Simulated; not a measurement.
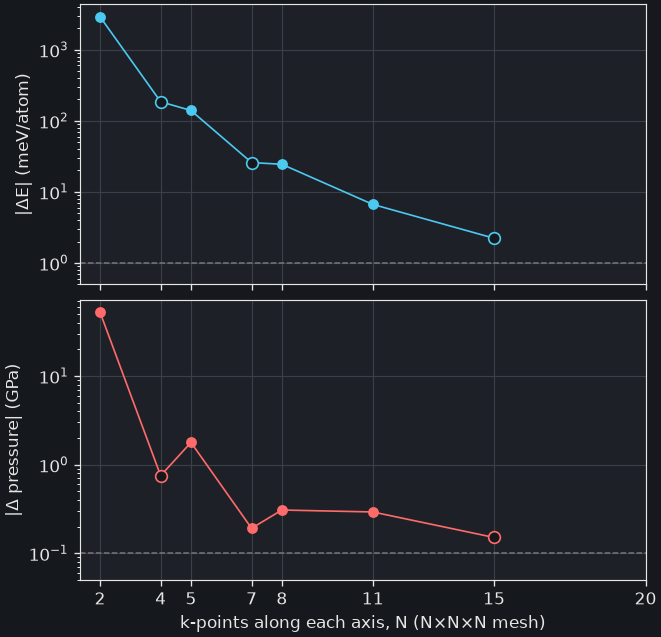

One cell, run at 8 values of the k-point mesh.
System: Pd (Fm-3m, 1 atom in the cell).
Method: DFT, r2SCAN, plane waves (500 eV) with PAW, scalar-relativistic; Fermi–Dirac smearing of 0.05 eV, collinear spins.
ΔE is the free energy less its value at the densest setting, 20×20×20.
Dashed lines or grey bands mark the tolerance: 1 meV/atom and 0.1 GPa.
On logarithmic panels, open markers lie below the reference value and filled ones above.

> What is enough for the free energy to 1 meV/atom?

The free energy at the last setting but one, 15×15×15, is still more than 1 meV/atom from the densest setting's value, so the scan doesn't show it converged. It is off by 2900 meV/atom at 2×2×2, 26 meV/atom at 7×7×7 and 2.2 meV/atom at 15×15×15.

> And the pressure, to 0.1 GPa?

The pressure at the last setting but one, 15×15×15, is still more than 0.1 GPa from the densest setting's value, so the scan doesn't show it converged. It is off by 52 GPa at 2×2×2, 0.19 GPa at 7×7×7 and 0.15 GPa at 15×15×15.

Time and hardware: 8 timed runs behind this took 2.5 to 27 s of wall time each (median 4.4 s), on 2 threads of Arm Neoverse N1. Launch command: `dft run input.yaml --threads 2 --pin off --max-ram 5120MiB --backend cpu --events-out ev --progress --plain --runs-dir out`. The hosts were shared, so the times are rough. The program was a development build.
